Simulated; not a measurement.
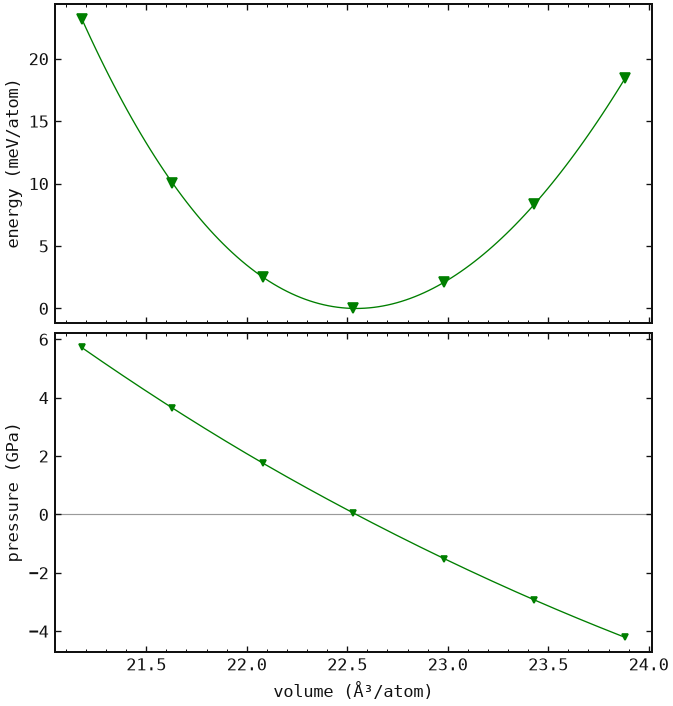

Calculation: plane-wave DFT, no spin polarisation; energies at scaled volumes of the given cell, shape and fractions fixed, counted from the fit's minimum, third-order Birch-Murnaghan fit. Level: PBE.

- k mesh: 10×10×5
- occupations: Fermi–Dirac
- smearing width: 0.05 eV
- potentials: built-in PAW
- wave cutoff: 420 eV
- density cutoff: 1680 eV

The given structure:
```
Zr As
1.0
     3.10380    0.00000    0.00000
    -1.55190    2.68797    0.00000
     0.00000    0.00000    5.40108
Zr As
1 1
Cartesian
  0.0000 0.0000 0.0000
  0.0000 0.0000 2.7005
```

Energy and pressure against volume for ZrAs, space group P6/mmm (No. 191) (cell built by us, not taken from a database).

A third-order Birch–Murnaghan fit gives V0 = 22.54 Å³/atom, B0 = 81.5 GPa and B′ = 3.8. The energy is 23.20 meV/atom at volume 21.18 Å³/atom and 18.43 meV/atom at 23.88 Å³/atom; the lowest computed point is at volume 22.53 Å³/atom (0.00 meV/atom), in a single well. The pressure falls from 5.72 GPa at volume 21.18 Å³/atom to −4.21 GPa at 23.88 Å³/atom, and changes sign near 22.54 Å³/atom.

Note: the atomic fractions, and in a volume scan the shape, are frozen while scaling, which makes layered, chain and framework solids too stiff.

Cost: a run of the PBE equation of state behind this (2 atoms in its input) needed 9.4 s of wall time on one thread of Intel Xeon at 2.3 GHz. The host was shared, and the program was a development build.
